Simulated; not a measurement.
GW calculation of MgO

MgO (4 atoms in the cell), computed with G0W0 on r2SCAN, plane waves, PAW, no spin polarisation.

The structure was built on a prototype by a generator. The geometry comes from this level: r2SCAN. It belongs to a series of runs on one base structure; here: bands and screening cutoff.

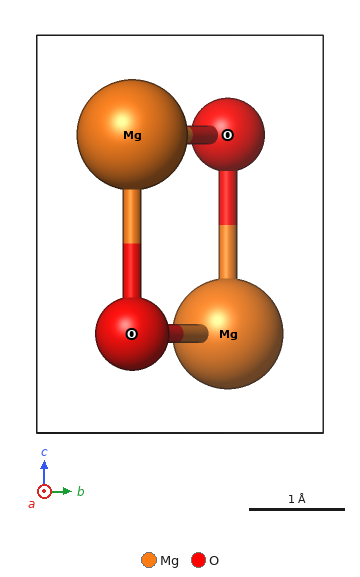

**Figure 1.** The structure (ball-and-stick view of the cell of the calculation, along the a axis). Near neighbours in the crystal (not all of them lie inside the picture): Mg has 5 O at 2.01 to 2.09 Å; O has 5 Mg at 2.01 to 2.09 Å.

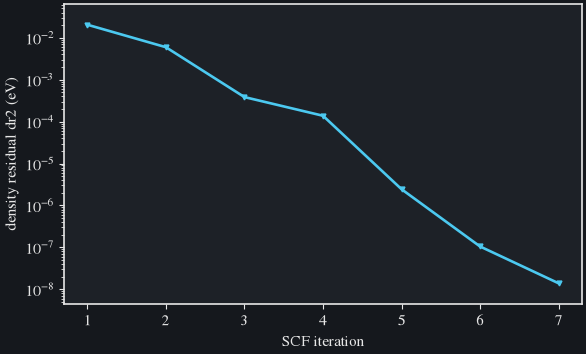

**Figure 2.** Convergence of the self-consistent field: density residual dr2 against the SCF iteration. The residual falls at every step.

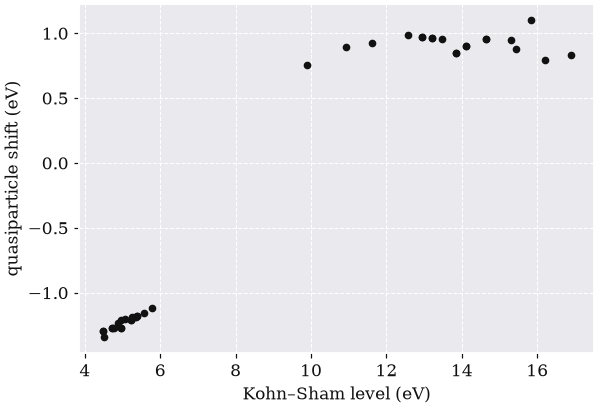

**Figure 3.** Quasiparticle corrections (linearised) against the Kohn–Sham levels, for the bands and k-points computed. On this mesh the gap goes from 4.09 to 5.95 eV.

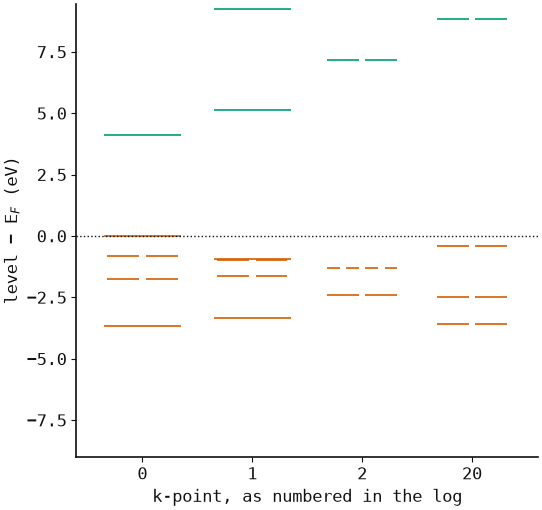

**Figure 4.** Kohn–Sham levels near the Fermi level (dotted) at the few k-points that the log prints; levels within 0.02 eV of each other stand side by side. Among these points the highest filled and lowest empty levels are 4.09 eV apart, which is the gap on the mesh.

The input and output of the run follow.

**Input file**
```yaml
crystal:
  lattice:
    - [3.4840198093, 0.0, 0.0]
    - [-1.7420099047, 3.0172496621, 0.0]
    - [0.0, 0.0, 4.1853204648]
  atoms:
    - { symbol: Mg, position: [0.3333333333, 0.6666666667, 0.25] }
    - { symbol: Mg, position: [0.6666666667, 0.3333333333, 0.75] }
    - { symbol: O, position: [0.6666666667, 0.3333333333, 0.25] }
    - { symbol: O, position: [0.3333333333, 0.6666666667, 0.75] }
kpoints:
  mp_grid: { grid: [6, 6, 4] }
hamiltonian:
  xc: r2scan
scf:
  occupations: { method: fixed }
gw:
  n_empty_bands: 165
  ecut_chi: 140
  qp_bands: [v2, c2]
  qp_kpoints: band_edges
  screening: { model: contour_deformation }
```

Run as:
```bash
dft run input.yaml --threads 2 --pin off --max-ram 3686MiB --backend cpu --events-out ev --progress --plain --runs-dir out
```

**Output**
```
Engine: dft, aarch64-unknown-linux-gnu
Pseudopotentials: kind: paw
Pseudopotential: Mg, paw, valence charge 10, recommended cutoff 500 eV (meta_gga), Mg.paw
Pseudopotential: O, paw, valence charge 6, recommended cutoff 500 eV (meta_gga), O.paw
Functional definition: r2SCAN
  parameter k0 = 0.174
  parameter k1 = 0.065
  parameter a1 = 4.9479
  exchange = r2scan_x(k0 = k0, k1 = k1, a1 = a1)
  correlation = r2scan_c
Crystal: 4 atoms, lattice volume = 43.997 Å³
Basis set: ecut = 500 eV, 1131 PW (Γ), exchange–correlation on 108×108×128 points (64 copies of the dense FFT grid, shifted against one another)
Bands: 20, of which v1, the nominal top of the filled ones, is band 16 counted from 1 (15 counted from 0)
Symmetry: 24 space group operations
Space group: P63/mmc (ITA 194), of the structure as read, at distance tolerance 3.5e-5 Å
k-points: 21 of 144
Non-local potential: Mg, projectors of the file, l = 0: 3, l = 1: 2, l = 2: 1
Non-local potential: O, projectors of the file, l = 0: 2, l = 1: 2, l = 2: 1
PAW form: soft (Blöchl's): semilocal exchange-correlation on the pseudo side does not see the compensation charge
PAW frozen core: Mg, regenerated for the run's functional (the file was generated under x = pbe(κ = 0.804, μ = 0.2195149727645171), c = pbe(β = 0.06672455060314922))
PAW frozen core: O, regenerated for the run's functional (the file was generated under x = pbe(κ = 0.804, μ = 0.2195149727645171), c = pbe(β = 0.06672455060314922))
PAW one-centre angular grid: Mg, 302 points (default); XC on 224 Gauss nodes
PAW one-centre angular grid: O, 302 points (default); XC on 160 Gauss nodes
Initial density: superposition of atomic densities (neutral atoms: chi_scale 0, normalization atom), corrected by the library's trained network
Initial wavefunctions: pseudopotential atomic-orbital guess
Functional: x = r2scan, c = r2scan; τ floored in thin density (d = 2e-4 eV/Å³)
SCF iter   1: F=—  HF=-4996.279965 eV  |F-HF|=—  |Δ(HF+E_count)|=         —  Δρ=9.20e-3  dr2=2.05e-2  dr2_τ=1.39e-1  ethr=1.77e-3  ⟨swp⟩=4.8  Hψ=1826  notcnv=0  defer=40
preconditioner: auto → Resta (q_TF=auto, 2.587 Å⁻¹)  ε∞=2.9  [insulator: Δε(μ)=4.130 eV  Ē_g=16.276 eV  n_scr=20 (ndim 8)  ℏωp=22.4 eV  f_vac=0.056  ε∞_Penn≈2.9]
SCF iter   2: F=—  HF=-4996.421702 eV  |F-HF|=—  |Δ(HF+E_count)|=   1.42e-1  Δρ=4.70e-3  dr2=5.96e-3  dr2_τ=3.57e-4  ethr=6.39e-5  ⟨swp⟩=3.0  Hψ=1011  notcnv=0  defer=42
SCF iter   3: F=—  HF=-4996.421841 eV  |F-HF|=—  |Δ(HF+E_count)|=   1.39e-4  Δρ=1.58e-3  dr2=3.85e-4  dr2_τ=7.15e-5  ethr=1.86e-5  ⟨swp⟩=2.4  Hψ=655  notcnv=0  defer=42
SCF iter   4: F=—  HF=-4996.421871 eV  |F-HF|=—  |Δ(HF+E_count)|=   3.06e-5  Δρ=5.36e-4  dr2=1.38e-4  dr2_τ=2.06e-5  ethr=1.20e-6  ⟨swp⟩=2.0  Hψ=629  notcnv=0  defer=42
SCF iter   5: F=—  HF=-4996.421840 eV  |F-HF|=—  |Δ(HF+E_count)|=   3.12e-5  Δρ=9.71e-5  dr2=2.44e-6  dr2_τ=3.83e-7  ethr=4.32e-7  ⟨swp⟩=2.0  Hψ=574  notcnv=0  defer=9
SCF iter   6: F=—  HF=-4996.421842 eV  |F-HF|=—  |Δ(HF+E_count)|=   1.98e-6  Δρ=1.95e-5  dr2=1.05e-7  dr2_τ=8.68e-9  ethr=7.61e-9  ⟨swp⟩=2.0  Hψ=588  notcnv=0
SCF iter   7: F=-4996.421842 eV  HF=-4996.421842 eV  |F-HF|=4.69e-9  |Δ(HF+E_count)|=   3.59e-8  Δρ=5.54e-6  dr2=1.39e-8  dr2_τ=4.59e-10  ethr=3.13e-10  ⟨swp⟩=3.8  Hψ=1234  notcnv=0
SCF 1 converged in 7 iterations: F = -4996.421842 eV  dr2 = 1.39e-8
  greatest PAW one-centre occupation: 1.000 electrons in one spin orbital (limit 2), on the Mg atom at site 1 (counted from 0), in its partial waves of l = 0
NSCF: frozen V_eff on 21 k-points
G₀W₀ screening: q 1/21
G₀W₀ screening: q 2/21 (q-point 17)
G₀W₀ screening: q 3/21 (q-point 5)
G₀W₀ screening: q 4/21 (q-point 8)
G₀W₀ screening: q 5/21 (q-point 14)
G₀W₀ screening: q 6/21 (q-point 16)
G₀W₀ screening: q 7/21 (q-point 18)
G₀W₀ screening: q 8/21 (q-point 4)
G₀W₀ screening: q 9/21 (q-point 6)
G₀W₀ screening: q 10/21 (q-point 7)
G₀W₀ screening: q 11/21 (q-point 9)
G₀W₀ screening: q 12/21 (q-point 11)
G₀W₀ screening: q 13/21
G₀W₀ screening: q 14/21 (q-point 15)
G₀W₀ screening: q 15/21 (q-point 20)
G₀W₀ screening: q 16/21 (q-point 10)
G₀W₀ screening: q 17/21 (q-point 12)
G₀W₀ screening: q 18/21 (q-point 2)
G₀W₀ screening: q 19/21
G₀W₀ screening: q 20/21 (q-point 21)
G₀W₀ screening: q 21/21 (q-point 3)
G₀W₀ self-energy: k 1/10
G₀W₀ self-energy: k 2/10
G₀W₀ self-energy: k 3/10
G₀W₀ self-energy: k 4/10
G₀W₀ self-energy: k 5/10
G₀W₀ self-energy: k 6/10
G₀W₀ self-energy: k 7/10
G₀W₀ self-energy: k 8/10
G₀W₀ self-energy: k 9/10
G₀W₀ self-energy: k 10/10
SCF converged after 7 iterations
Free energy (F): -4996.421842 eV
Harris-Foulkes:  -4996.421842 eV  (|F-HF|=4.69e-9)
Internal energy: -4996.421842 eV  (E = F + TS)
E sigma→0 (E₀):  -4996.421842 eV
Fermi energy:    5.792625 eV
--- Per-component energies (eV) ---
  E_band       = -685.141813
  E_kinetic    = 511.745524
  E_local      = -3651.938214  (includes V_loc(G=0)·N_el)
  E_nonlocal   = 285.310780
  E_hartree    = 1302.913802
  E_xc         = -205.651812
  E_vxc        = -297.142873  (∫ρ·V_xc dr)
  E_paw        = -911.682575  (= ΣΔE_a)
  E_vpaw       = -158.417185  (= ΣTr[D̂ρ^β])
  E_aug_tail   = 0.002055  (compensation charges beyond the density's cutoff)
  E_vtau       = 19.470850  (kinetic-family band-sum trace: ∫τ·v_τ [+ j·A + Jᵃ·Aᵃ] dr)
  E_ewald      = -2327.005103
  E_core_change = -0.116298  (= ΣΔE_core)
  E_smearing   = -0.000000  (= −TS)
  E_closure    = -0.000000  (closes the sum)
  Σ components = -4996.421842   (vs F -4996.421842, Δ=0.00e0)
--- Band table (eV; the first three rows and the last of 21) ---
  k-point 0: bands = ["-69.0672", "-69.0556", "-34.2103", "-34.1900", "-34.1900", "-34.1636", "-34.1636", "-34.1367", "-12.1038", "-10.7410", "2.1382", "4.0340", "4.0340", "4.9561", "4.9561", "5.7926", "9.8863", "16.2155", "18.9616", "19.2928"]
  k-point 1: bands = ["-69.0655", "-69.0573", "-34.2009", "-34.1861", "-34.1861", "-34.1674", "-34.1674", "-34.1489", "-11.8983", "-10.9312", "2.4330", "4.1597", "4.1597", "4.8116", "4.8116", "4.8421", "10.9414", "15.0369", "19.1685", "19.1685"]
  k-point 2: bands = ["-69.0614", "-69.0614", "-34.1767", "-34.1767", "-34.1767", "-34.1767", "-34.1763", "-34.1763", "-11.4075", "-11.4075", "3.3831", "3.3831", "4.4761", "4.4761", "4.4761", "4.4761", "12.9382", "12.9382", "19.6781", "19.6781"]
  k-point 20: bands = ["-69.0606", "-69.0606", "-34.2213", "-34.2213", "-34.1856", "-34.1856", "-34.1455", "-34.1455", "-11.0775", "-11.0775", "2.1982", "2.1982", "3.3067", "3.3067", "5.3920", "5.3920", "14.6458", "14.6458", "17.6178", "17.6178"]
--- G₀W₀: contour deformation, 6 samples at zero and on the imaginary axis and 2 off it, 144 q-points, 165 empty bands' worth ---
  eigenvalues of the whole cell's RPA ε∞ on this k-mesh (on a slab, of 1 + 4πα/V) = 2.6036, 2.6036, 2.6335; static W/v taken at q = 0 is 0.382406
  bands read: the sum over 181 bands ends inside a degenerate multiplet in 10 slots, whose members it reads at an even weight; the widest, k=2: bands 179 to 182 (counted from 1) at 3/4 each
  gw.qp_kpoints: band_edges: 10 of 21 stored k-points solved, in 1 pass; an edge of the gap read off the rows below is read off those points alone
    valence top: of the k-points left out ik 7 came nearest to being solved in a further pass, in band 16 (counted from 1, as in the quasiparticle table): it holds the edge there only if its correction is more favourable than any solved in that band by at least 0.524 eV; those differ by 0.170 eV
    conduction bottom: of the k-points left out ik 1 came nearest to being solved in a further pass, in band 17 (counted from 1, as in the quasiparticle table): it holds the edge there only if its correction is more favourable than any solved in that band by at least 1.055 eV; those differ by 0.230 eV
    ik  band        ε_KS         Σx   Σc(E_QP)       V_xc       Z   E_QP_lin       E_QP  E_QP is
     0    15      4.9561   -25.4929     3.9991   -20.2959  0.7905     3.7419     3.7582  root
     0    16      5.7926   -26.5543     4.0027   -21.4485  0.7941     4.6770     4.6895  root
     0    17      9.8863    -7.2044    -3.2087   -11.1632  0.8596    10.6397    10.6363  root
     0    18     16.2155    -5.3404    -3.9644   -10.0918  0.8557    17.0080    17.0024  root
     2    15      4.4761   -25.3878     4.1294   -19.9856  0.7869     3.1835     3.2034  root
     2    16      4.4761   -25.3878     4.1294   -19.9856  0.7869     3.1835     3.2034  root
     2    17     12.9382    -7.7778    -3.4555   -12.2001  0.8436    13.9126    13.9050  root
     2    18     12.9382    -7.7778    -3.4555   -12.2001  0.8436    13.9126    13.9050  root
     3    15      5.0698   -25.7386     4.0158   -20.5383  0.7905     3.8696     3.8855  root
     3    16      5.5704   -26.3415     4.0324   -21.1645  0.7932     4.4119     4.4259  root
     3    17     10.9365    -8.5006    -3.1407   -12.5315  0.8499    11.8318    11.8267  root
     3    18     16.8923    -5.4916    -4.0356   -10.3503  0.8497    17.7222    17.7154  root
     4    15      4.8681   -25.5979     4.0518   -20.3276  0.7894     3.6325     3.6497  root
     4    16      5.3244   -25.9790     4.0261   -20.7831  0.7920     4.1395     4.1546  root
     4    17     11.6075    -8.2280    -3.2348   -12.3811  0.8479    12.5317    12.5259  root
     4    18     15.3001    -6.4793    -3.8508   -11.2684  0.8388    16.2473    16.2384  root
     5    15      4.7169   -25.4675     4.0968   -20.1135  0.7887     3.4409     3.4597  root
     5    16      4.7169   -25.4675     4.0968   -20.1135  0.7887     3.4409     3.4597  root
     5    17     13.2108    -7.3895    -3.5142   -11.8558  0.8437    14.1704    14.1629  root
     5    18     13.2108    -7.3895    -3.5142   -11.8558  0.8437    14.1704    14.1629  root
     9    15      4.4948   -25.2488     4.1369   -19.7925  0.7888     3.1538     3.1755  root
     9    16      5.2510   -26.0857     4.0311   -20.8826  0.7909     4.0639     4.0791  root
     9    17     13.4624    -6.7899    -3.5075   -11.2416  0.8401    14.4143    14.4065  root
     9    18     15.8275    -8.0515    -4.0431   -13.1849  0.8402    16.9301    16.9178  root
    11    15      4.9610   -25.2936     4.0302   -20.0118  0.7913     3.6913     3.7094  root
    11    16      4.9610   -25.2936     4.0302   -20.0118  0.7913     3.6913     3.7094  root
    11    17     13.8314    -5.9416    -3.6036   -10.3886  0.8480    14.6807    14.6748  root
    11    18     13.8314    -5.9416    -3.6036   -10.3886  0.8480    14.6807    14.6748  root
    13    15      4.7669   -25.3992     4.0486   -20.0970  0.7896     3.4947     3.5132  root
    13    16      5.3560   -26.0271     4.0412   -20.8148  0.7919     4.1699     4.1850  root
    13    17     12.5827    -8.0042    -3.3853   -12.3698  0.8430    13.5705    13.5630  root
    13    18     15.4261    -5.7782    -3.8389   -10.4912  0.8397    16.3078    16.3002  root
    17    15      5.2186   -25.8717     4.0558   -20.6226  0.7911     4.0093     4.0253  root
    17    16      5.2186   -25.8717     4.0558   -20.6226  0.7911     4.0093     4.0253  root
    17    17     14.1215    -6.2576    -3.6326   -10.7871  0.8431    15.0255    15.0184  root
    17    18     14.1215    -6.2576    -3.6326   -10.7871  0.8431    15.0255    15.0184  root
    20    15      5.3920   -26.1080     4.0523   -20.8936  0.7914     4.2151     4.2300  root
    20    16      5.3920   -26.1080     4.0523   -20.8936  0.7914     4.2151     4.2300  root
    20    17     14.6458    -6.3927    -3.6789   -11.0181  0.8359    15.6010    15.5923  root
    20    18     14.6458    -6.3927    -3.6789   -11.0181  0.8359    15.6010    15.5923  root
```

**Summary**

| quantity | value |
| --- | --- |
| outcome | converged |
| space group (tolerance 0.01 Å) | P6₃/mmc (194) |
| electrons treated | 32 |
| free energy | −4996.4218 eV |
| Fermi energy | 5.793 eV |
| gap on the k-point mesh | 4.09 eV |
| quasiparticle gap on the mesh | 5.95 eV |
| hardware | 2 threads of Arm Neoverse V1, 24 GiB of memory available, shared host |
| wall time | 1.9 min (CPU time 3.8 min) |
| peak memory | 0.53 GiB |

The GW levels are not extrapolated in basis or mesh.
